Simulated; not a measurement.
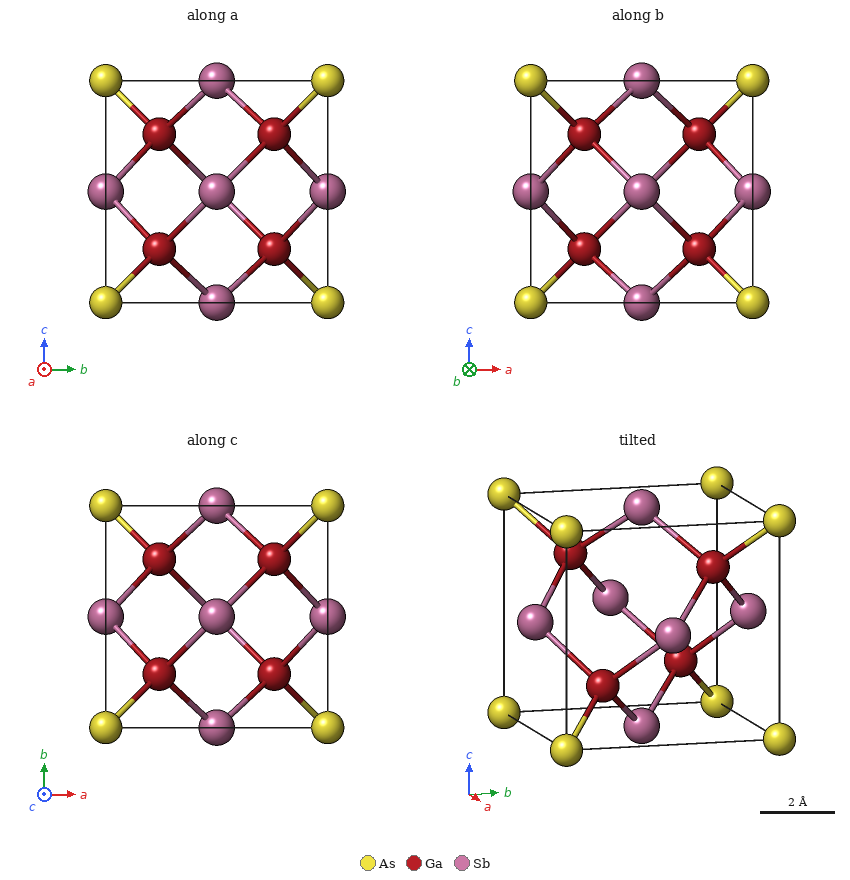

View along the a axis, along the b axis, along the c axis and slightly off an axis, drawn as a ball-and-stick model. The frame is the conventional unit cell; atoms at its boundary are shown with their periodic copies.

Lattice parameters: a = 6.019 Å, b = 6.019 Å, c = 6.019 Å, α = 90.00°, β = 90.00°, γ = 90.00°.

> Record the structure as a table of Wyckoff sites, with free fractional coordinates to two decimals.

Space group P-43m (No. 215).
| atom | site | x | y | z |
| --- | --- | --- | --- | --- |
| As | 1a | 0.00 | 0.00 | 0.00 |
| Ga | 4e | 0.76 | 0.76 | 0.76 |
| Sb | 3c | 0.50 | 0.50 | 0.00 |

It derives from a structure type filled with these elements by a generator (whether the compound takes this form wasn't checked). Earlier steps of the study may have refined or changed the cell and positions. A calculation with the program used it as input.
